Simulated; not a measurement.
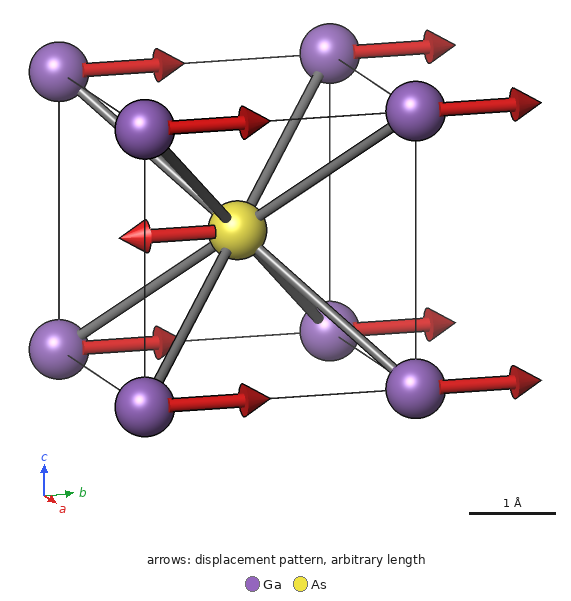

One vibrational mode of solid GaAs (a generated structure) at a fixed volume at the zone centre. Displacements are drawn as red arrows; their common scale and sign are arbitrary. The picture is a ball-and-stick view of the cell of the calculation, seen slightly off an axis.

Computed with an electronic-structure code, DFT PBEsol, spin-orbit coupling, plane waves, PAW.

Input
```yaml
crystal:
  lattice:
    - [3.3104, 0.0, 0.0]
    - [0.0, 3.3104, 0.0]
    - [0.0, 0.0, 3.3104]
  atoms:
    - { symbol: Ga, position: [0.0, 0.0, 0.0] }
    - { symbol: As, position: [0.5, 0.5, 0.5] }
basis:
  ecutwfc: 420
kpoints:
  mp_grid: { grid: [12, 12, 12] }
hamiltonian:
  xc: pbesol
scf:
  occupations: { method: fermi_dirac, width: 0.15 }
output:
  eigenvalues: true
magnetization:
  noncollinear: true
  spin_orbit: true
phonons:
  method: dfpt
  eigenvectors: true
```

Launched with:
```bash
dft run input.yaml --threads 1 --pin off --max-ram 2560MiB --backend cpu --events-out ev --progress --plain --runs-dir out
```

The frequencies depend somewhat on the k-mesh and the smearing.

> Give the symmetry, activity and frequency of this mode.

This is the T₁u mode (triply degenerate; one member of the set is drawn) at 11.5 meV, the only optical level, infrared-active by symmetry. The Ga sublattice moves against the As sublattice, along b; the kinetic energy is shared as Ga 52 %, As 48 %. In this calculation the crystal has no gap, so free carriers would screen its infrared response.

The PBEsol phonon run with spin-orbit coupling behind this took 8.3 min of wall time on one thread of Intel Xeon at 2.5 GHz (Skylake/Cascade Lake), with a peak memory of 1.8 GiB. The host was shared, and the program was a development build.
